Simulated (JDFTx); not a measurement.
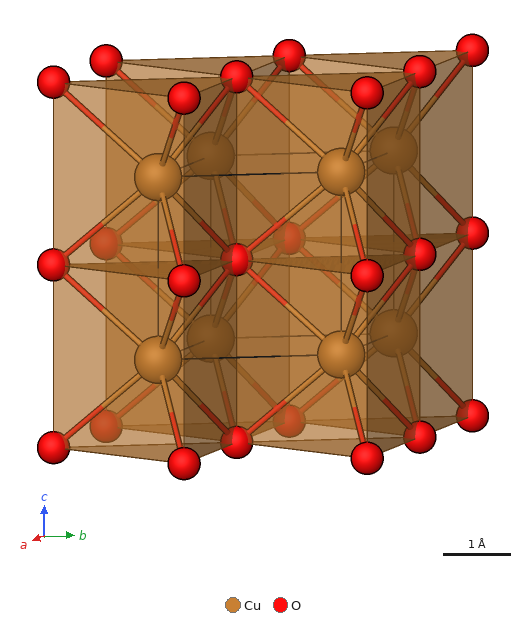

Fig. 1: The structure as given in the input (polyhedral view of the cell of the calculation, seen slightly off an axis; polyhedra are completed across the faces of the cell).

CuO: geometry relaxation (part 1 of 2)

CuO (2 atoms in the cell), computed with Kohn-Sham DFT of a periodic cell, PBE, SG15-PBE-1.2, no spin polarisation (JDFTx 1.7.0 (patched build)).

The structure was built on a prototype by a generator; it need not be a known phase.

### The program's output
```
*************** JDFTx 1.7.0 (patched build) ***************

Input parsed successfully to the following command list (including defaults):
[... the input with its defaults ...]

---------- Setting up symmetries ----------

Found 24 point-group symmetries of the bravais lattice
Found 12 space-group symmetries with basis
Applied RMS atom displacement 3.00464e-11 bohrs to make symmetries exact.

---------- Initializing the Grid ----------
R =
[      5.35988     -2.67994            0  ]
[            0      4.64179            0  ]
[            0            0      5.23098  ]
unit cell volume = 130.144
G =
[    1.17226   0.676806         -0  ]
[          0    1.35361          0  ]
[          0         -0    1.20115  ]
Minimum fftbox size, Smin = [  52  52  48  ]
Chosen fftbox size, S = [  54  54  48  ]

---------- Initializing tighter grid for wavefunction operations ----------
R =
[      5.35988     -2.67994            0  ]
[            0      4.64179            0  ]
[            0            0      5.23098  ]
unit cell volume = 130.144
G =
[    1.17226   0.676806         -0  ]
[          0    1.35361          0  ]
[          0         -0    1.20115  ]
Minimum fftbox size, Smin = [  36  36  36  ]
Chosen fftbox size, S = [  36  36  36  ]

---------- Exchange Correlation functional ----------
Initalized PBE GGA exchange.
Initalized PBE GGA correlation.

---------- Setting up pseudopotentials ----------
Width of ionic core gaussian charges (only for fluid interactions / plotting) set to 0

Reading pseudopotential file 'pseudo/Cu.upf':
  'Cu' pseudopotential, 'PBE' functional
  Generated using ONCVPSP code by D. R. Hamann
  19 valence electrons, 0 orbitals, 6 projectors, 602 radial grid points, with lMax = 2
  Core radius for overlap checks: 1.69 bohrs.

Reading pseudopotential file 'pseudo/O.upf':
  'O' pseudopotential, 'PBE' functional
  Generated using ONCVPSP code by D. R. Hamann
  6 valence electrons, 0 orbitals, 4 projectors, 602 radial grid points, with lMax = 1
  Core radius for overlap checks: 1.29 bohrs.

Initialized 2 species with 2 total atoms.

Folded 1 k-points by 6x6x5 to 180 k-points.

---------- Setting up k-points, bands, fillings ----------
Adding inversion symmetry to k-mesh for non-inversion-symmetric unit cell.
Reduced to 21 k-points under symmetry.
Computing the number of bands and number of electrons
Calculating initial fillings.
nElectrons:  25.000000   nBands: 19   nStates: 21

----- Setting up reduced wavefunction bases (one per k-point) -----
average nbasis = 2196.894 , ideal nbasis = 2197.718

---------- Setting up ewald sum ----------
Optimum gaussian width for ewald sums = 1.801134 bohr.
Real space sum over 1331 unit cells with max indices [  5  5  5  ]
Reciprocal space sum over 2197 terms with max indices [  6  6  6  ]

---------- Allocating electronic variables ----------
Initializing wave functions:  (No orbitals for LCAO)  bandwidth-limited random numbers

--------- Lattice Minimization ---------

Setting the auxilliary hamiltonian equal to the subspace hamiltonian.

-------- Electronic minimization -----------
Will mix electronic density at each iteration.
	FillingsUpdate:  mu: +1.868583408  nElectrons: 25.000000
	FillingsUpdate:  mu: -0.105251834  nElectrons: 25.000000
SCF: Cycle:  0   F: -175.191332812419091   dF: -6.468e+01   |Residual|: 5.581e+00   |deigs|: 4.327e+00
	FillingsUpdate:  mu: -0.121401733  nElectrons: 25.000000
SCF: Cycle:  1   F: -187.994329755581759   dF: -1.280e+01   |Residual|: 5.469e+00   |deigs|: 1.240e+00
	FillingsUpdate:  mu: -0.064254653  nElectrons: 25.000000
SCF: Cycle:  2   F: -192.430263150025780   dF: -4.436e+00   |Residual|: 4.036e+00   |deigs|: 1.267e+00
	FillingsUpdate:  mu: +0.643986968  nElectrons: 25.000000
SCF: Cycle:  3   F: -194.284901095438613   dF: -1.855e+00   |Residual|: 1.736e+00   |deigs|: 1.242e+00
	FillingsUpdate:  mu: +1.003826585  nElectrons: 25.000000
SCF: Cycle:  4   F: -185.394889981811900   dF: +8.890e+00   |Residual|: 3.829e+00   |deigs|: 9.107e-01
	FillingsUpdate:  mu: +0.521732690  nElectrons: 25.000000
SCF: Cycle:  5   F: -198.157873546386810   dF: -1.276e+01   |Residual|: 1.202e+00   |deigs|: 5.137e-01
	FillingsUpdate:  mu: +0.511072504  nElectrons: 25.000000
SCF: Cycle:  6   F: -198.272950747097383   dF: -1.151e-01   |Residual|: 1.071e+00   |deigs|: 3.603e-02
	FillingsUpdate:  mu: +0.516734326  nElectrons: 25.000000
SCF: Cycle:  7   F: -198.292191744334076   dF: -1.924e-02   |Residual|: 1.190e+00   |deigs|: 2.591e-02
	FillingsUpdate:  mu: +0.371512312  nElectrons: 25.000000
SCF: Cycle:  8   F: -197.224801591815748   dF: +1.067e+00   |Residual|: 1.805e+00   |deigs|: 3.583e-01
	FillingsUpdate:  mu: +0.266691183  nElectrons: 25.000000
SCF: Cycle:  9   F: -195.139063949924292   dF: +2.086e+00   |Residual|: 3.789e+00   |deigs|: 1.742e-01
	FillingsUpdate:  mu: +0.578313866  nElectrons: 25.000000
SCF: Cycle: 10   F: -198.117558184890896   dF: -2.978e+00   |Residual|: 5.168e-01   |deigs|: 5.685e-01
	FillingsUpdate:  mu: +0.489974315  nElectrons: 25.000000
SCF: Cycle: 11   F: -198.506994295305986   dF: -3.894e-01   |Residual|: 1.785e-01   |deigs|: 8.618e-02
	FillingsUpdate:  mu: +0.477409542  nElectrons: 25.000000
SCF: Cycle: 12   F: -198.522024742740172   dF: -1.503e-02   |Residual|: 5.127e-02   |deigs|: 1.735e-02
	FillingsUpdate:  mu: +0.482916813  nElectrons: 25.000000
SCF: Cycle: 13   F: -198.521073597004175   dF: +9.511e-04   |Residual|: 9.467e-02   |deigs|: 1.182e-02
	FillingsUpdate:  mu: +0.478150089  nElectrons: 25.000000
SCF: Cycle: 14   F: -198.522732001715923   dF: -1.658e-03   |Residual|: 7.470e-02   |deigs|: 5.639e-03
	FillingsUpdate:  mu: +0.465542809  nElectrons: 25.000000
SCF: Cycle: 15   F: -198.514939627851533   dF: +7.792e-03   |Residual|: 1.124e-01   |deigs|: 1.997e-02
	FillingsUpdate:  mu: +0.480555746  nElectrons: 25.000000
SCF: Cycle: 16   F: -198.522546621744112   dF: -7.607e-03   |Residual|: 2.494e-02   |deigs|: 2.140e-02
	FillingsUpdate:  mu: +0.479660489  nElectrons: 25.000000
SCF: Cycle: 17   F: -198.523261731452209   dF: -7.151e-04   |Residual|: 9.550e-03   |deigs|: 2.386e-03
	FillingsUpdate:  mu: +0.478916085  nElectrons: 25.000000
SCF: Cycle: 18   F: -198.523186900502736   dF: +7.483e-05   |Residual|: 1.270e-02   |deigs|: 2.447e-03
	FillingsUpdate:  mu: +0.479338376  nElectrons: 25.000000
SCF: Cycle: 19   F: -198.523334681204716   dF: -1.478e-04   |Residual|: 2.924e-03   |deigs|: 1.346e-03
	FillingsUpdate:  mu: +0.479687602  nElectrons: 25.000000
SCF: Cycle: 20   F: -198.523338980246308   dF: -4.299e-06   |Residual|: 1.340e-03   |deigs|: 4.719e-04
	FillingsUpdate:  mu: +0.479628114  nElectrons: 25.000000
SCF: Cycle: 21   F: -198.523339822937430   dF: -8.427e-07   |Residual|: 6.857e-04   |deigs|: 1.100e-04
	FillingsUpdate:  mu: +0.479546259  nElectrons: 25.000000
SCF: Cycle: 22   F: -198.523340137826978   dF: -3.149e-07   |Residual|: 7.158e-05   |deigs|: 1.183e-04
	FillingsUpdate:  mu: +0.479535461  nElectrons: 25.000000
SCF: Cycle: 23   F: -198.523340135493385   dF: +2.334e-09   |Residual|: 1.336e-04   |deigs|: 1.742e-05
	FillingsUpdate:  mu: +0.479551047  nElectrons: 25.000000
SCF: Cycle: 24   F: -198.523340145300040   dF: -9.807e-09   |Residual|: 1.972e-05   |deigs|: 2.291e-05
	FillingsUpdate:  mu: +0.479552804  nElectrons: 25.000000
SCF: Cycle: 25   F: -198.523340145521274   dF: -2.212e-10   |Residual|: 1.929e-05   |deigs|: 8.210e-06
	FillingsUpdate:  mu: +0.479551779  nElectrons: 25.000000
SCF: Cycle: 26   F: -198.523340145659859   dF: -1.386e-10   |Residual|: 1.312e-05   |deigs|: 3.245e-06
SCF: Converged (|Delta E|<1.000000e-09 for 2 iters).

Setting wave functions to eigenvectors of Hamiltonian
# Lattice vectors:
R =
[      5.35988     -2.67994            0  ]
[            0      4.64179            0  ]
[            0            0      5.23098  ]
unit cell volume = 130.144

# Strain tensor in Cartesian coordinates:
[            0            0            0  ]
[            0            0            0  ]
[            0            0            0  ]

# Stress tensor in Cartesian coordinates [Eh/a0^3]:
[ -9.53271e-05 -1.94072e-13            0  ]
[ -1.94072e-13 -9.53271e-05            0  ]
[            0            0  0.000281615  ]

# Ionic positions in cartesian coordinates:
ion Cu  -0.000000000000000   0.000000000016667  -0.000000000025000 1
ion O   2.679938832300000   1.547263405283333   2.615487518125000 1

# Forces in Cartesian coordinates:
force Cu  -0.000000000000000  -0.000000000000000   0.000000000000000 1
force O   0.000000000000000  -0.000000000000000   0.000000000000000 1

# Energy components:
   Eewald =     -127.9551954613944389
       EH =       62.5259570191519387
     Eloc =     -144.2098480304284749
      Enl =      -62.7839072722237574
      Exc =      -20.9039583140185599
       KE =       94.8041745947241026
-------------------------------------
     Etot =     -198.5227774641891756
       TS =        0.0005626814706783
-------------------------------------
        F =     -198.5233401456598585

LatticeMinimize: Iter:   0  F: -198.523340145659859  |grad|_K:  8.018e-03

-------- Electronic minimization -----------
Will mix electronic density at each iteration.
	FillingsUpdate:  mu: +0.479551779  nElectrons: 25.000000
	FillingsUpdate:  mu: +0.480348503  nElectrons: 25.000000
SCF: Cycle:  0   F: -198.523379366200857   dF: -3.130e-04   |Residual|: 1.139e-02   |deigs|: 1.551e-05
	FillingsUpdate:  mu: +0.479835602  nElectrons: 25.000000
SCF: Cycle:  1   F: -198.523394339849943   dF: -1.497e-05   |Residual|: 4.843e-03   |deigs|: 1.013e-03
	FillingsUpdate:  mu: +0.479946135  nElectrons: 25.000000
SCF: Cycle:  2   F: -198.523386915407315   dF: +7.424e-06   |Residual|: 3.327e-03   |deigs|: 6.119e-04
	FillingsUpdate:  mu: +0.479889356  nElectrons: 25.000000
SCF: Cycle:  3   F: -198.523403036553105   dF: -1.612e-05   |Residual|: 5.965e-04   |deigs|: 4.207e-04
	FillingsUpdate:  mu: +0.479942257  nElectrons: 25.000000
SCF: Cycle:  4   F: -198.523403129450230   dF: -9.290e-08   |Residual|: 1.238e-04   |deigs|: 6.283e-05
	FillingsUpdate:  mu: +0.479927861  nElectrons: 25.000000
SCF: Cycle:  5   F: -198.523403140919498   dF: -1.147e-08   |Residual|: 4.670e-05   |deigs|: 1.390e-05
	FillingsUpdate:  mu: +0.479930627  nElectrons: 25.000000
SCF: Cycle:  6   F: -198.523403143711960   dF: -2.792e-09   |Residual|: 2.593e-05   |deigs|: 4.480e-06
	FillingsUpdate:  mu: +0.479932206  nElectrons: 25.000000
SCF: Cycle:  7   F: -198.523403144737330   dF: -1.025e-09   |Residual|: 8.716e-06   |deigs|: 4.306e-06
	FillingsUpdate:  mu: +0.479931740  nElectrons: 25.000000
SCF: Cycle:  8   F: -198.523403144963538   dF: -2.262e-10   |Residual|: 6.363e-06   |deigs|: 2.868e-06
	FillingsUpdate:  mu: +0.479931746  nElectrons: 25.000000
SCF: Cycle:  9   F: -198.523403145038117   dF: -7.458e-11   |Residual|: 5.762e-06   |deigs|: 7.805e-06
SCF: Converged (|Delta E|<1.000000e-09 for 2 iters).

Setting wave functions to eigenvectors of Hamiltonian
LatticeMinimize: 	Wolfe criterion not satisfied: alpha: 1  (E-E0)/|gdotd0|: -0.979901  gdotd/gdotd0: 0.957888 (taking cubic step)

-------- Electronic minimization -----------
Will mix electronic density at each iteration.
	FillingsUpdate:  mu: +0.479931746  nElectrons: 25.000000
	FillingsUpdate:  mu: +0.481567782  nElectrons: 25.000000
SCF: Cycle:  0   F: -198.523423053635383   dF: -1.252e-03   |Residual|: 2.295e-02   |deigs|: 6.063e-05
	FillingsUpdate:  mu: +0.480500094  nElectrons: 25.000000
SCF: Cycle:  1   F: -198.523483923627680   dF: -6.087e-05   |Residual|: 9.718e-03   |deigs|: 2.059e-03
	FillingsUpdate:  mu: +0.480735836  nElectrons: 25.000000
SCF: Cycle:  2   F: -198.523454638592995   dF: +2.929e-05   |Residual|: 6.746e-03   |deigs|: 1.261e-03
	FillingsUpdate:  mu: +0.480614874  nElectrons: 25.000000
SCF: Cycle:  3   F: -198.523520476688589   dF: -6.584e-05   |Residual|: 1.178e-03   |deigs|: 8.506e-04
	FillingsUpdate:  mu: +0.480714031  nElectrons: 25.000000
SCF: Cycle:  4   F: -198.523520821529331   dF: -3.448e-07   |Residual|: 2.519e-04   |deigs|: 1.164e-04
	FillingsUpdate:  mu: +0.480690116  nElectrons: 25.000000
SCF: Cycle:  5   F: -198.523520857238850   dF: -3.571e-08   |Residual|: 8.487e-05   |deigs|: 2.136e-05
	FillingsUpdate:  mu: +0.480695349  nElectrons: 25.000000
SCF: Cycle:  6   F: -198.523520865261276   dF: -8.022e-09   |Residual|: 4.876e-05   |deigs|: 8.694e-06
	FillingsUpdate:  mu: +0.480698682  nElectrons: 25.000000
SCF: Cycle:  7   F: -198.523520867577673   dF: -2.316e-09   |Residual|: 1.766e-05   |deigs|: 8.756e-06
	FillingsUpdate:  mu: +0.480697565  nElectrons: 25.000000
SCF: Cycle:  8   F: -198.523520868326955   dF: -7.493e-10   |Residual|: 8.196e-06   |deigs|: 6.565e-06
	FillingsUpdate:  mu: +0.480697443  nElectrons: 25.000000
SCF: Cycle:  9   F: -198.523520868490294   dF: -1.633e-10   |Residual|: 9.790e-06   |deigs|: 5.755e-06
SCF: Converged (|Delta E|<1.000000e-09 for 2 iters).

Setting wave functions to eigenvectors of Hamiltonian
# Lattice vectors:
R =
[      5.36765     -2.68382            0  ]
[  1.58244e-11      4.64852            0  ]
[            0            0       5.2086  ]
unit cell volume = 129.963

# Strain tensor in Cartesian coordinates:
[   0.00144972  2.95253e-12            0  ]
[  2.95237e-12   0.00144972            0  ]
[            0            0  -0.00427732  ]

# Stress tensor in Cartesian coordinates [Eh/a0^3]:
[ -9.20896e-05 -1.88024e-13            0  ]
[ -1.88024e-13 -9.20896e-05            0  ]
[            0            0  0.000239736  ]

# Ionic positions in cartesian coordinates:
ion Cu  -0.000000000000000   0.000000000016691  -0.000000000024893 1
ion O   2.683824001553037   1.549506508803761   2.604300235858008 1

# Forces in Cartesian coordinates:
force Cu   0.000000000000000   0.000000000000000   0.000000000000000 1
force O  -0.000000000000000  -0.000000000000000   0.000000000000000 1

# Energy components:
   Eewald =     -127.9992294792788954
       EH =       62.5071235063243549
     Eloc =     -144.1492626506575050
      Enl =      -62.7855405929388297
      Exc =      -20.9054134620360941
       KE =       94.8093698249041097
-------------------------------------
     Etot =     -198.5229528536828809
       TS =        0.0005680148074244
-------------------------------------
        F =     -198.5235208684902943

LatticeMinimize: Iter:   1  F: -198.523520868490294  |grad|_K:  6.997e-03  alpha:  3.000e+00  linmin: -9.987e-01

-------- Electronic minimization -----------
Will mix electronic density at each iteration.
	FillingsUpdate:  mu: +0.480697443  nElectrons: 25.000000
	FillingsUpdate:  mu: +0.492578699  nElectrons: 25.000000
SCF: Cycle:  0   F: -198.512405179384217   dF: -9.583e-02   |Residual|: 2.275e-01   |deigs|: 4.688e-03
	FillingsUpdate:  mu: +0.483885671  nElectrons: 25.000000
SCF: Cycle:  1   F: -198.518979896423133   dF: -6.575e-03   |Residual|: 8.550e-02   |deigs|: 1.554e-02
	FillingsUpdate:  mu: +0.487302291  nElectrons: 25.000000
SCF: Cycle:  2   F: -198.517768280410763   dF: +1.212e-03   |Residual|: 6.970e-02   |deigs|: 1.481e-02
	FillingsUpdate:  mu: +0.484924901  nElectrons: 25.000000
SCF: Cycle:  3   F: -198.524081475347714   dF: -6.313e-03   |Residual|: 1.465e-02   |deigs|: 8.249e-03
	FillingsUpdate:  mu: +0.485117003  nElectrons: 25.000000
SCF: Cycle:  4   F: -198.524089484230785   dF: -8.009e-06   |Residual|: 3.346e-03   |deigs|: 4.746e-04
	FillingsUpdate:  mu: +0.485308847  nElectrons: 25.000000
SCF: Cycle:  5   F: -198.524096822995176   dF: -7.339e-06   |Residual|: 6.523e-04   |deigs|: 4.135e-04
	FillingsUpdate:  mu: +0.485363378  nElectrons: 25.000000
SCF: Cycle:  6   F: -198.524097000910359   dF: -1.779e-07   |Residual|: 3.002e-04   |deigs|: 8.610e-05
	FillingsUpdate:  mu: +0.485337501  nElectrons: 25.000000
SCF: Cycle:  7   F: -198.524097075518227   dF: -7.461e-08   |Residual|: 8.873e-05   |deigs|: 3.604e-05
	FillingsUpdate:  mu: +0.485345058  nElectrons: 25.000000
SCF: Cycle:  8   F: -198.524097089661211   dF: -1.414e-08   |Residual|: 3.301e-05   |deigs|: 1.298e-05
	FillingsUpdate:  mu: +0.485349975  nElectrons: 25.000000
SCF: Cycle:  9   F: -198.524097093794552   dF: -4.133e-09   |Residual|: 9.286e-06   |deigs|: 1.009e-05
	FillingsUpdate:  mu: +0.485347918  nElectrons: 25.000000
SCF: Cycle: 10   F: -198.524097094882933   dF: -1.088e-09   |Residual|: 5.541e-06   |deigs|: 8.524e-06
	FillingsUpdate:  mu: +0.485348106  nElectrons: 25.000000
SCF: Cycle: 11   F: -198.524097095249232   dF: -3.663e-10   |Residual|: 4.679e-06   |deigs|: 6.688e-06
	FillingsUpdate:  mu: +0.485348749  nElectrons: 25.000000
SCF: Cycle: 12   F: -198.524097095365278   dF: -1.160e-10   |Residual|: 1.547e-06   |deigs|: 5.732e-06
SCF: Converged (|Delta E|<1.000000e-09 for 2 iters).

Setting wave functions to eigenvectors of Hamiltonian
# Lattice vectors:
R =
[      5.41958     -2.70979            0  ]
[  1.22016e-10       4.6935            0  ]
[            0            0      5.08215  ]
unit cell volume = 129.274

# Strain tensor in Cartesian coordinates:
[    0.0111394   2.2765e-11            0  ]
[  2.27648e-11    0.0111394            0  ]
[            0            0   -0.0284514  ]

# Stress tensor in Cartesian coordinates [Eh/a0^3]:
[ -6.79266e-05 -1.41347e-13            0  ]
[ -1.41347e-13 -6.79266e-05            0  ]
[            0            0 -4.41316e-06  ]

# Ionic positions in cartesian coordinates:
ion Cu  -0.000000000000000   0.000000000016853  -0.000000000024289 1
ion O   2.709791650755506   1.564498938103605   2.541073158437458 1
```

Command: `jdftx -c 1 -i CuO.in -o CuO.out`.
